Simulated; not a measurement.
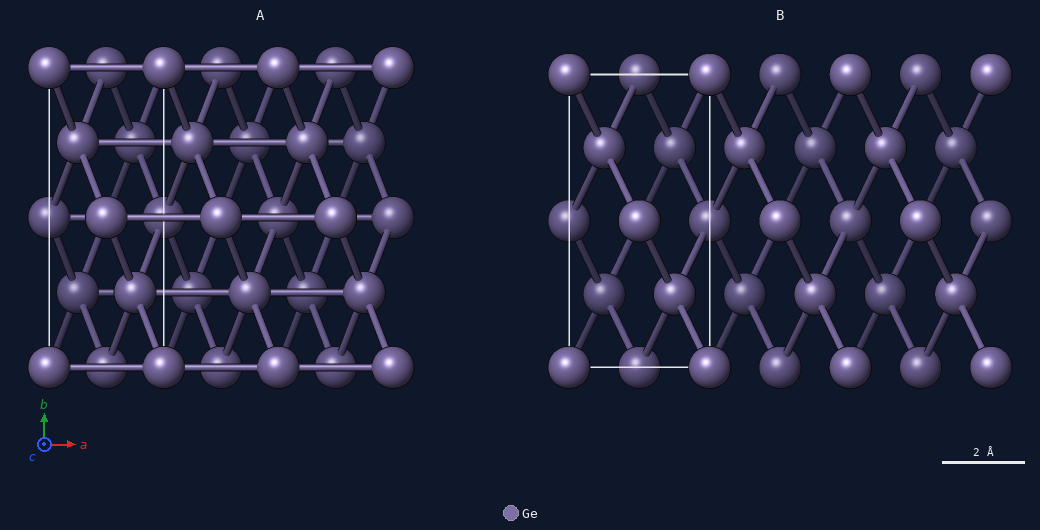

Two geometries of crystalline Ge (a generated structure, set up in Fddd) (coarse preliminary run), drawn at one scale. One is the start of a relaxation, the other its converged end. A ball-and-stick model of the conventional cell (4 times the calculation's cell), repeated 3 × 1 × 1 with one cell outlined, seen along the c axis. Lengths and directions refer to the drawn axes.

These are results of DFT PBE, scalar-relativistic, plane waves, PAW, not measurements. Settings: plane-wave cutoff 420 eV; k-point mesh 6 × 6 × 6; occupations gaussian; smearing width 0.1 eV; no spin polarisation; cell and atoms relaxed; force threshold 0.04 eV/Å; at most 70 steps.

**Which of the two is the end point?**

Structure A is the relaxed one. Over 7 accepted moves (9 points after the start) the energy falls by 180 meV per atom. All forces vanish by symmetry, so only the cell relaxes. Pressure: −7.56 GPa at the start and 0.06 GPa at the end. The line search rejected the trial step at point 6 of the run, counted from 0. The SCF was repeated once at an unchanged geometry on a basis and grid sized afresh for the cell, which shifted the energy by 0.7 meV per atom at most. The atoms keep their places relative to the cell (all moves are under 0.005 Å). Cell: a 3.461 → 2.821 Å (−18.5 %), b 7.209 → 7.377 Å (+2.3 %), c 7.786 → 7.395 Å (−5.0 %). Volume −20.8 %. Some distances before and after: Ge–Ge 3.461 → 2.821 Å, Ge–Ge 2.790 → 2.705 Å. Among the angles between lasting bonds that change: Ge–Ge–Ge 143.9° → 149.8°, Ge–Ge–Ge 99.5° → 94.0°, Ge–Ge–Ge 91.5° → 93.8°. The space group (tolerance 0.01 Å) goes from Fddd (No. 70) to I4_1/amd (No. 141).

The PBE cell relaxation behind this (2 atoms in its input) took 59 s (wall time) on one thread of Intel Xeon at 2.5 GHz (Skylake/Cascade Lake), with a peak memory of 0.37 GiB. Command: `dft run input.yaml --threads 1 --pin off --max-ram 2560MiB --backend cpu --events-out ev --progress --plain --runs-dir out`. The host was shared, and the program was a development build.
